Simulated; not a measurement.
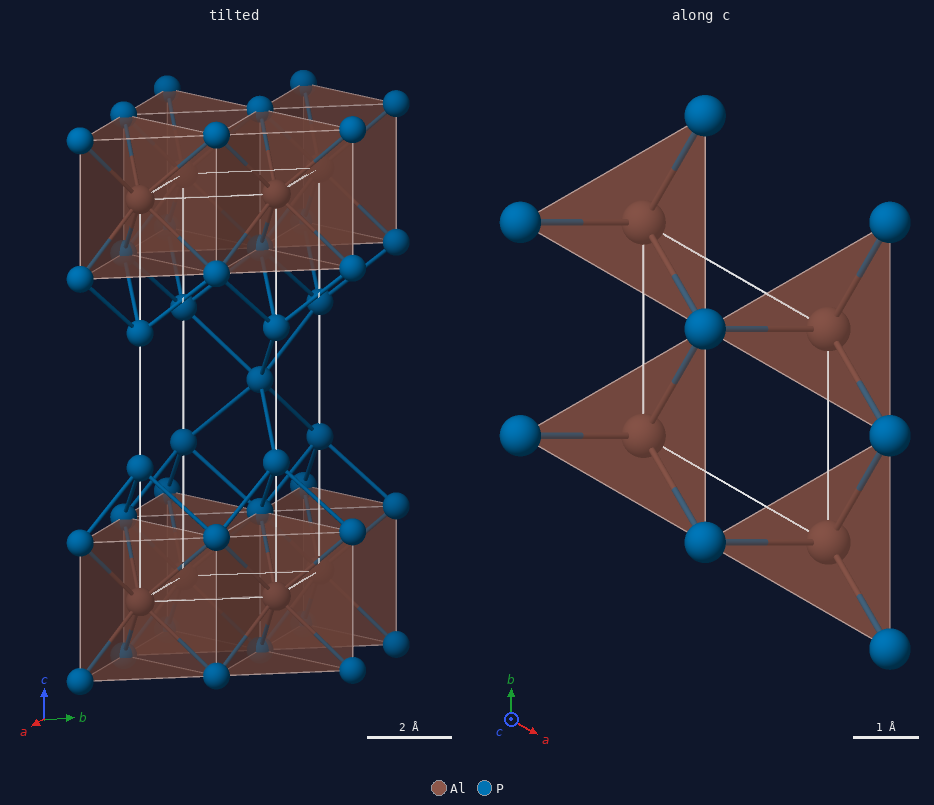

Polyhedral drawing of the structure, looking slightly off an axis and along the c axis. The outline marks the conventional unit cell. Some neighbours outside the box are added. Cell: a = 3.32 Å, b = 3.32 Å, c = 9.78 Å, α = 90.00°, β = 90.00°, γ = 120.00°.

The structure comes from a structure type filled with these elements by a generator (whether the compound takes this form wasn't checked). Earlier steps of the study may have refined or changed the cell and positions. It went into a calculation with the program.

**What structure is drawn here?**

The solid is AlP5. Space group P-6m2 (No. 187), lattice primitive hexagonal. The cell comprises 1 formula unit: 1 Al, 5 P. Within bonding distance, the neighbour counts come to Al 6 and P 6.

Method used: DFT PBE, scalar-relativistic, plane waves, PAW. It ran with plane waves up to 420 eV, an 18×18×4 mesh of k-points, Gaussian smearing of 0.1 eV, no spin polarisation.

**What is the electronic character?**

No gap: in this calculation bands cross the Fermi level.

**Give the Bader charge of each element.**

Al +1.78 e; P -0.93 to +0.06 e.

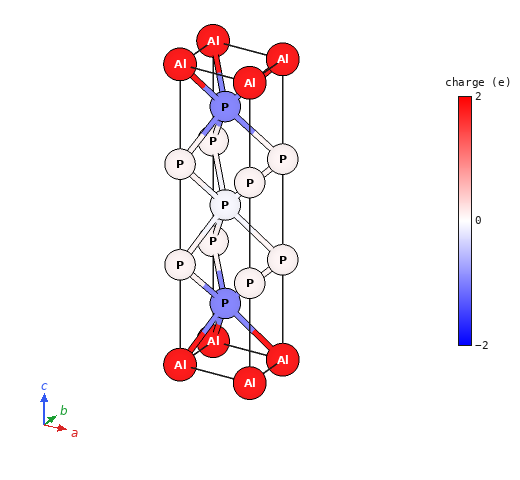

The atoms coloured by those charges. The run's cell of 6 atoms is drawn.

**Do the forces and the stress vanish for this geometry?**

Yes. All forces vanish to within 0.01 eV/Å. The pressure is 0.0 GPa, close to zero.

Cost: the PBE single point behind this (6 atoms in its input) took 4.7 min of wall time on one thread of Intel Xeon at 2.5 GHz (Skylake/Cascade Lake), with a peak memory of 0.56 GiB. Launch command: `dft run input.yaml --threads 1 --pin off --max-ram 2560MiB --backend cpu --events-out ev --progress --plain --runs-dir out`. The host was shared with other jobs. The program was a development build.
